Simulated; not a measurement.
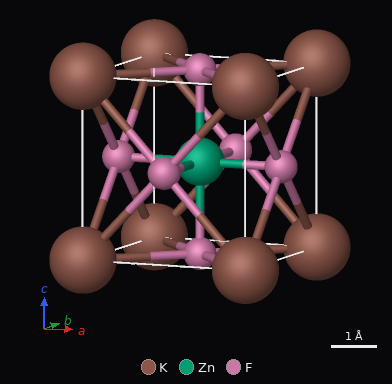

View slightly off an axis, drawn as a ball-and-stick model. Lines trace the edges of the conventional unit cell.

KZnF3, space group P4/mmm (No. 123), a = 3.945 Å, b = 3.945 Å, c = 4.129 Å, α = 90.00°, β = 90.00°, γ = 90.00°. The structure was taken from a structure type filled with these elements by a generator (whether the compound takes this form wasn't checked). The cell was then strained or its atoms displaced on purpose. An electronic-structure calculation with the program was run on it.

This one geometry was computed with an electronic-structure code (DFT, plane waves, PAW) at three levels of theory: PBE, HSE06 and r2SCAN. It was relaxed with r2SCAN and then strained.

> Which level gives the highest pressure at this volume, and what does that say about its equilibrium volume?

Highest: PBE (8.1 GPa), which points to the largest equilibrium volume. Lowest, with the smallest volume: r2SCAN (3.0 GPa). Levels within 0.5 GPa of each other can't be told apart.

> How does the band gap change with the level of theory?

PBE: a gap of 3.81 eV, indirect; r2SCAN: a gap of 4.57 eV, indirect; HSE06: a gap of 6.33 eV, indirect.

> Collect the results in a table.

| level | cutoff (eV) | k-mesh of the run's cell | gap (eV) | pressure (GPa) |
| --- | --- | --- | --- | --- |
| PBE | 420 | 6×6×6 | 3.81 | 8.1 |
| HSE06 | 420 | 4×4×4 | 6.33 | 5.1 |
| r2SCAN | 500 | 6×6×6 | 4.57 | 3.0 |

Gaps are taken on the k-mesh, the band path or extra points of each run.

Wall time of the runs with 5 atoms in the input: PBE single point, 1.9 s; r2SCAN single point, 4.1 s; HSE06 single point, 27 s. They ran on 4 threads of Arm Neoverse V1. Launch command: `dft run input.yaml --threads 4 --pin off --max-ram 4608MiB --backend cpu --events-out ev --progress --plain --runs-dir out`. Each time covers all that its run computed. The hosts were shared, so the times are rough. The program was a development build.
